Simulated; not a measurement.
BaTiS3

```cif
data_structure
_symmetry_space_group_name_H-M 'P 1'
_symmetry_Int_Tables_number 1
_cell_length_a 11.7773
_cell_length_b 11.7773
_cell_length_c 5.9281
_cell_angle_alpha 90.000
_cell_angle_beta 90.000
_cell_angle_gamma 120.000
_cell_volume 712.08
loop_
_atom_site_label
_atom_site_type_symbol
_atom_site_fract_x
_atom_site_fract_y
_atom_site_fract_z
_atom_site_occupancy
Ba1 Ba 0.66464 0.00000 0.25275 1
Ba2 Ba 0.66464 0.66464 0.75275 1
Ba3 Ba 0.00000 0.66464 0.25275 1
Ba4 Ba 0.33536 0.00000 0.75275 1
Ba5 Ba 0.33536 0.33536 0.25275 1
Ba6 Ba 0.00000 0.33536 0.75275 1
Ti1 Ti 0.66667 0.33333 0.09613 1
Ti2 Ti 0.33333 0.66667 0.59613 1
Ti3 Ti 0.33333 0.66667 0.09613 1
Ti4 Ti 0.66667 0.33333 0.59613 1
Ti5 Ti 0.00000 0.00000 0.88445 1
Ti6 Ti 0.00000 0.00000 0.38445 1
S1 S 0.83499 0.00000 0.66735 1
S2 S 0.83499 0.83499 0.16735 1
S3 S 0.00000 0.83499 0.66735 1
S4 S 0.16501 0.00000 0.16735 1
S5 S 0.16501 0.16501 0.66735 1
S6 S 0.00000 0.16501 0.16735 1
S7 S 0.83005 0.32939 0.31165 1
S8 S 0.50066 0.83005 0.81165 1
S9 S 0.67061 0.50066 0.31165 1
S10 S 0.16995 0.67061 0.81165 1
S11 S 0.49934 0.16995 0.31165 1
S12 S 0.32939 0.49934 0.81165 1
S13 S 0.32939 0.83005 0.31165 1
S14 S 0.83005 0.50066 0.81165 1
S15 S 0.50066 0.67061 0.31165 1
S16 S 0.67061 0.16995 0.81165 1
S17 S 0.16995 0.49934 0.31165 1
S18 S 0.49934 0.32939 0.81165 1
```

Space group P6₃cm.

Level of theory: DFT PBE, spin-orbit coupling, plane waves, PAW.

Core electrons are frozen (PAW), and the valence fields are smoothed inside the atomic spheres.

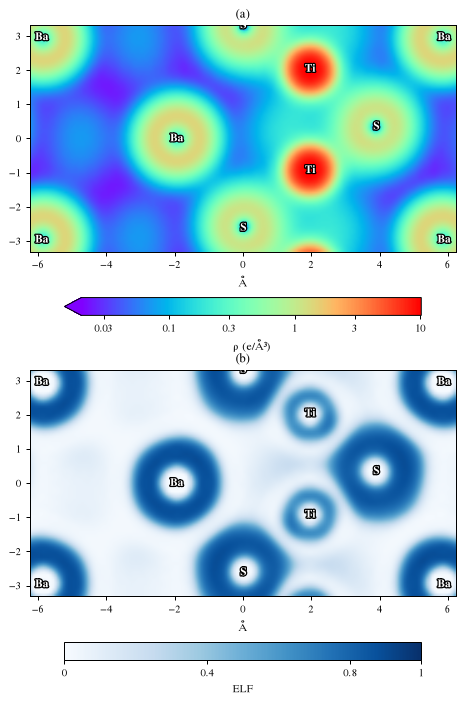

Figure 1. (a) valence electron density; (b) ELF on the (010) plane of the conventional cell.

**Interpret the plot.**

- The plane passes through Ba, Ti and S nuclei.
- Ti–S (2.33 Å): ρ at the midpoint is about 0.57 e/Å³; the ELF peaks at about 0.85 in the valence shell of S, 0.8 Å from its nucleus, and is about 0.50 at the midpoint.
- Ti–S (2.58 Å): ρ at the midpoint is about 0.36 e/Å³; the ELF peaks at about 0.85 in the valence shell of S, 0.9 Å from its nucleus, and is about 0.50 at the midpoint.
- Ba–S (3.27 Å): ρ is about 0.12 e/Å³ halfway; the ELF peaks at about 0.90 in the valence shell of S, 0.9 Å from its nucleus, and drops to about 0.10 between the two atoms (a closed-shell, largely ionic contact).
- Between the atoms the lowest density in this plane is 0.02 e/Å³.
- The features right at Ba and Ti lie inside the PAW spheres, where the map follows smoothed inner orbitals and isn't to be read closely.

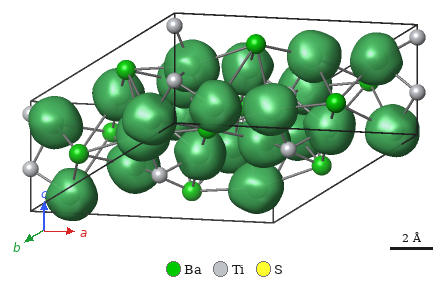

Figure 2. Isosurface of the electron localisation function at 0.65 (green), seen at an oblique angle. Core shells and regions of very low density are left out. Sticks mark near contacts.

**Identify the bonds, lone pairs and shells in this picture.**

At this value the surface marks out 18 regions wrapped around S (the valence shell of each), counted in one cell of 30 atoms. Regions shared between cells count once. Along the contacts the grid gives the following. Ba–S (3.17 Å): the ELF peaks at about 0.90 in the valence shell of S, 0.8 Å from its nucleus, and drops to about 0.10 between the two atoms; an ionic contact with no shared pair.

**Does the calculation give a band gap?**

It is gapped, with a Kohn–Sham gap of 0.29 eV on the k-point mesh (the band edges may lie off the mesh, which would make the gap smaller).

Cost: the PBE single point with spin-orbit coupling behind this (30 atoms in its input) took 37 min of wall time on 8 threads of AMD EPYC 7R43 (Zen 3), with a peak memory of 19 GiB. Launch command: `dft run input.yaml --threads 8 --pin off --max-ram 22528MiB --backend cpu --events-out ev --progress --plain --runs-dir out`. The host was shared with other jobs. The program was a development build.
